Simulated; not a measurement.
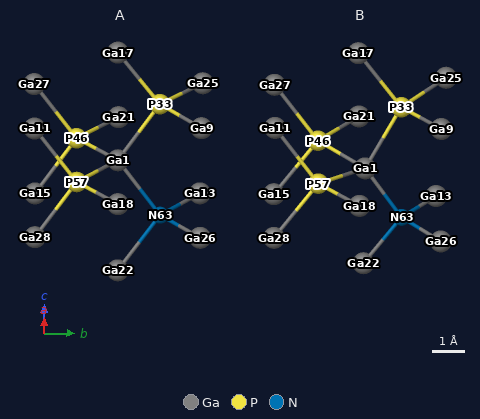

Two geometries of crystalline Ga32P29N3 (a generated structure, set up in P1), drawn at one scale. One is the start of a relaxation, the other its converged end. The picture is a ball-and-stick view of the atoms within 4.2 Å of the atom that moves most (axes of the cell of the calculation (origin shifted)), seen from a free direction.

These are results of DFT, PBEsol, PAW, plane waves, not measurements. Settings: plane-wave cutoff 420 eV; k-point mesh 1 × 1 × 1; mesh shifted by (0.25, 0.25, 0.25); no spin polarisation; cell relaxed at fixed shape; force threshold 0.03 eV/Å; at most 80 steps.

**Which of the two is the end point?**

Structure B is the relaxed one. After 4 geometry steps the energy has fallen by 72.5 meV per atom. The largest force component goes from 2.7 to 0.028 eV/Å. The pressure goes from 1.19 to −0.05 GPa. The atom that moves furthest relative to the cell is Ga1 (0.36 Å along [−2 3 −3]). By element the largest moves are Ga 0.36 Å, P 0.16 Å, N 0.12 Å. The volume changes by −0.2 %, with a = b = c 10.708 → 10.700 Å (−0.1 %). Some distances before and after: Ga22–N63 2.349 → 2.019 Å, Ga1–N63 2.336 → 2.056 Å, Ga13–N63 2.289 → 2.022 Å, Ga26–N63 2.299 → 2.090 Å. Among the angles between lasting bonds that change: P46–Ga1–P57 109.9° → 100.7°, Ga1–P46–Ga27 108.8° → 117.6°, P33–Ga1–P46 109.6° → 101.9°. The space group stays P1 (No. 1). Cost: 7.5 s on 1 × NVIDIA GB300 Max-Q with 8 threads of Arm Neoverse-V2, peak memory 2 GiB.
